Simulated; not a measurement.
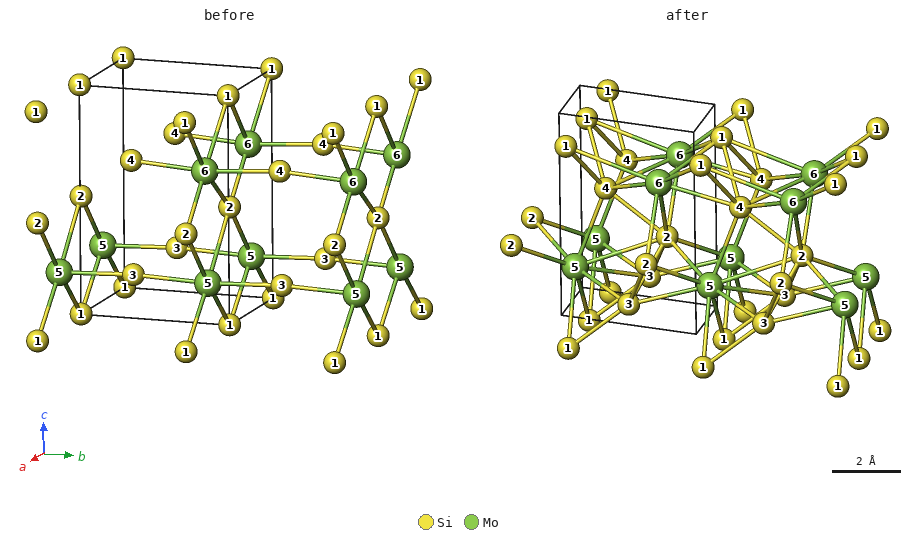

The structure of solid Si2Mo (a generated structure, set up in P1) (coarse preliminary run) before (left) and after (right) a relaxation, at one scale.

The picture is a ball-and-stick view of the cell of the calculation, repeated 2 × 2 × 1 with one cell outlined, seen slightly off an axis.

Level of theory: DFT PBE, scalar-relativistic, plane waves, PAW. Settings: plane-wave cutoff 420 eV; k-point mesh 6 × 4 × 4; occupations gaussian; smearing width 0.2 eV; no spin polarisation; cell and atoms relaxed; force threshold 0.025 eV/Å; at most 60 steps.

Question: Describe what moved and what it gained.

Answer: The run was cut off at its time limit before the relaxation converged, so the last structure is only a point on the way. The energy falls by 692 meV per atom in 27 accepted moves (30 points after the start). Largest force component: 3.1 eV/Å at the start, 0.03 eV/Å at the end. The pressure goes from 2.11 to 0.02 GPa. The line search rejected the trial steps at points 6, 16, 28 of the run, counted from 0. The largest move relative to the cell is that of Si4, 1.00 Å roughly along [−3 −2 −1]. By element the largest moves are Si 1.00 Å, Mo 0.87 Å. The drawn cell changes as follows: a 3.512 → 3.328 Å (−5.2 %), b 4.700 → 4.663 Å (−0.8 %), c 6.993 → 6.145 Å (−12.1 %), α 88.8° → 90.0°, β 89.0° → 90.0°, γ 90.1° → 69.1°; the volume changes by −22.8 %. Near-neighbour distances that change, for instance: Si2–Mo5 5.391 → 2.951 Å, Si1–Mo6 5.288 → 2.950 Å, Si4–Mo5 4.286 → 2.594 Å, Si3–Mo6 4.284 → 2.592 Å. New near contacts form: Si1–Mo6 (5.29 → 2.95 Å), Si2–Mo5 (5.39 → 2.95 Å), Si3–Mo5 (4.22 → 2.62 Å), Si3–Mo6 (4.28 → 2.59 Å). Among the angles between lasting bonds that change: Si2–Mo5–Si3 88.3° → 169.4°, Si1–Mo6–Si4 88.9° → 169.5°, Mo5–Si3–Mo5 175.4° → 129.9°. The space group (tolerance 0.01 Å) goes from P1 (No. 1) to Cmc2_1 (No. 36).

The PBE cell relaxation behind this (6 atoms in its input) was stopped at its time limit after 8.2 min of wall time on one thread of Arm Neoverse V2, with a peak memory of 0.41 GiB. The command was `dft run input.yaml --threads 1 --pin off --max-ram 2560MiB --backend cpu --events-out ev --progress --plain --runs-dir out`. The host was shared with other jobs. The program was a development build.
